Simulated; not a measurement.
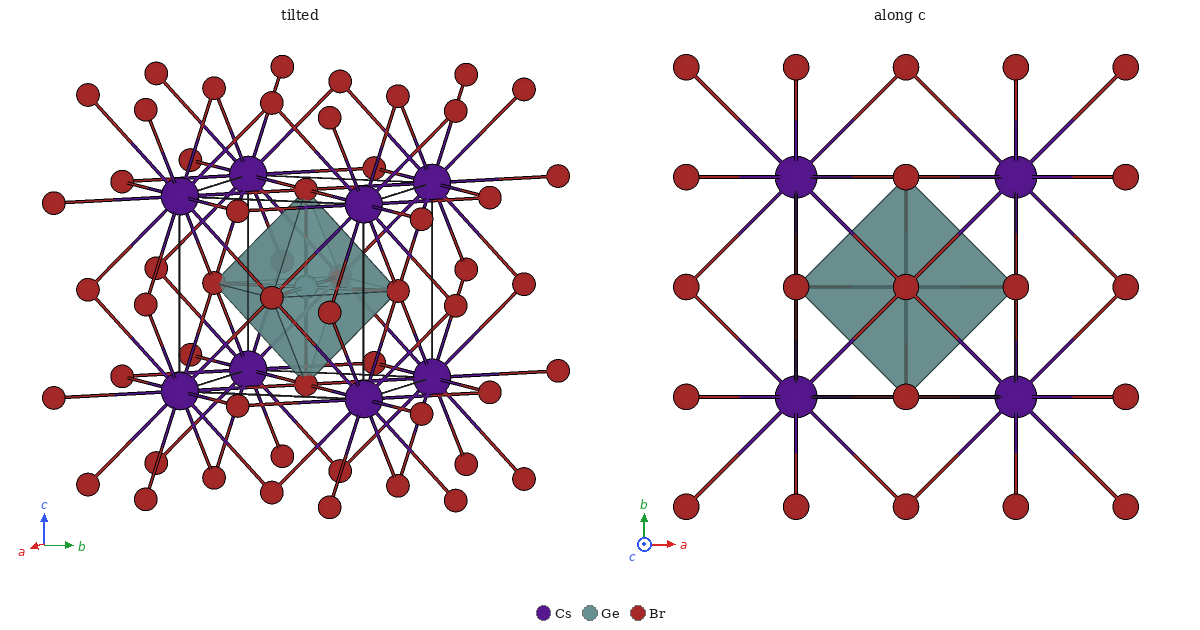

Polyhedral drawing of the structure, looking slightly off an axis and along the c axis. The edges of the conventional unit cell are marked. Some atoms of the next cells are drawn as well.

CsGeBr3, cubic perovskite, space group Pm-3m (No. 221), a = 5.696 Å, b = 5.696 Å, c = 5.696 Å, α = 90.00°, β = 90.00°, γ = 90.00°. It derives from a structure type filled with these elements by a generator (whether the compound takes this form wasn't checked). The cell was then strained or its atoms displaced on purpose. It was the input of a calculation with the program.

This one geometry was computed with an electronic-structure code (DFT, plane waves, PAW) at three levels of theory: PBE, r2SCAN and HSE06. It was relaxed with r2SCAN and then strained.

How does the band gap change with the level of theory?

Answer. PBE: a gap of 0.95 eV, direct; r2SCAN: a gap of 1.09 eV, direct; HSE06: a gap of 1.46 eV, direct.

Collect the results in a table.

Answer.
| level | cutoff (eV) | k-mesh of the run's cell | gap (eV) | pressure (GPa) |
| --- | --- | --- | --- | --- |
| PBE | 420 | 6×6×6 | 0.95 | -0.9 |
| r2SCAN | 500 | 6×6×6 | 1.09 | -1.8 |
| HSE06 | 420 | 4×4×4 | 1.46 | -1.3 |

Gaps are taken on the k-mesh, the band path or extra points of each run.

Wall-clock times with 5 atoms in the input: PBE single point, 9.1 s; r2SCAN single point, 21 s; HSE06 single point, 6 min. They ran on 2 threads (processor not recorded). Launch command: `dft run input.yaml --threads 2 --pin off --max-ram 2211MiB --backend cpu --events-out ev --progress --plain --runs-dir out`. Each time covers all that its run computed. The program was a development build.
